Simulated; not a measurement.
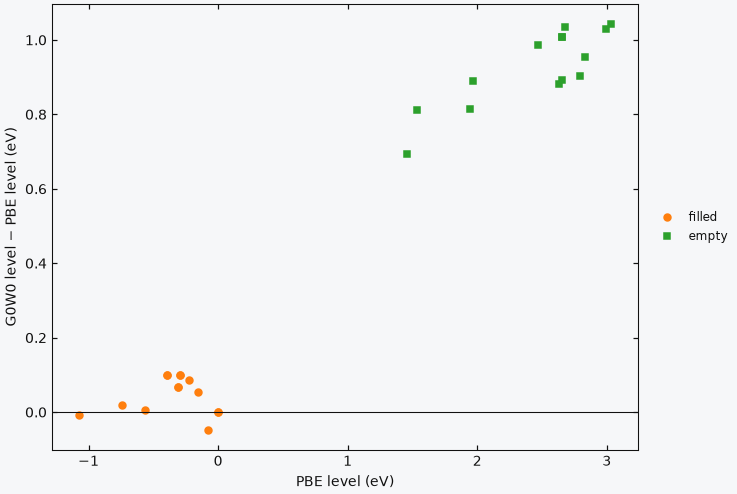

Change of each level from PBE to G0W0 against its PBE energy, both sets counted from their own valence top.

System: zincblende YSb, space group F-43m (No. 216), 2 atoms in the primitive cell, relaxed with r2SCAN; cubic a = 6.937 Å. Starting point: PBE, built-in PAW set, no spin polarisation, no spin-orbit coupling, 4×4×4 k mesh, 420 eV cutoff, fixed occupations. Many-body step: G0W0 with empty bands 249, screening cutoff 120 eV and frequency treatment contour deformation.

Q: What does G0W0 do to the gap?

A: Over the k points that were corrected, the smallest gap goes from 1.46 eV in PBE (direct at X) to 2.15 eV in G0W0 (direct at X), a change of +0.69 eV (+48 %).

Q: Is the correction a rigid shift of the empty levels?

A: Counted from the valence top, the lowest empty level moves by +0.69 eV at X, +0.81 eV at W and +0.90 eV at L; over the 7 points that were corrected the shifts run from +0.69 to +1.01 eV: a spread of 0.32 eV on a mean of 0.87 eV, so one scissor shift doesn't describe this level. Only two empty levels a point were corrected, so a higher one could drop under them. The top filled level also moves against the valence top, by +0.10 eV at (0.00, 0.00, 0.25).

Q: What are the quasiparticle weights at the band edges?

A: The quasiparticle weight (renormalisation factor) lies between 0.70 and 0.75 for the top filled and first empty levels.

```
k point  PBE direct gap (eV)  G0W0 direct gap (eV)
      X                 1.46                  2.15
      W                 1.62                  2.47
      L                 3.09                  3.90
```

Spin-orbit coupling is left out, which matters for Sb. The k mesh is thin for GW. The usual form of YSb is rocksalt. Bands, cutoffs and mesh are finite, so these values aren't at the basis limit.

Time and hardware: the run behind this (2 atoms in its input) took 62 s of wall time on 2 threads of Arm Neoverse V1, with a peak memory of 0.69 GiB. The command was `dft run input.yaml --threads 2 --pin off --max-ram 2211MiB --backend cpu --events-out ev --progress --plain --runs-dir out`. The host was shared, so the time is rough. The program was a development build.
